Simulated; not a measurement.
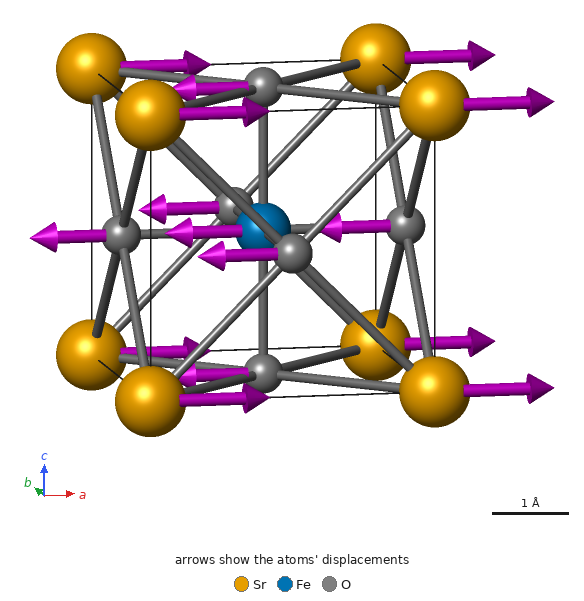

One vibrational mode of a crystal of SrFeO3 (a generated structure) at the zone centre. The purple arrows are the displacements of the atoms (eigenvector over the root of the mass), of arbitrary overall length and sign. The picture is a ball-and-stick view of the cell of the calculation, seen slightly off an axis.

Theory: DFT PBE, scalar-relativistic, plane waves, PAW. Set-up: plane-wave cutoff 420 eV; k-point mesh 10 × 10 × 10; occupations gaussian; smearing width 0.2 eV; collinear spin.

The frequencies depend somewhat on the k-mesh and the smearing.

Question: Describe the mode and give its frequency.

Answer: This is the T₁u mode (triply degenerate; one member of the set is drawn) at 155 cm⁻¹, the lowest optical level, infrared-active by symmetry. The Sr sublattice moves against the O and Fe sublattices, along a; the kinetic energy is shared as Sr 54 %, Fe 24 %, O 22 %. The crystal is a metal, so free carriers screen the infrared response.

Timing: a run of the PBE phonon calculation behind this took 7.3 min of wall time on one thread of Arm Neoverse V1, with a peak memory of 1.7 GiB. The host was shared, so the time is rough. The program was a development build.
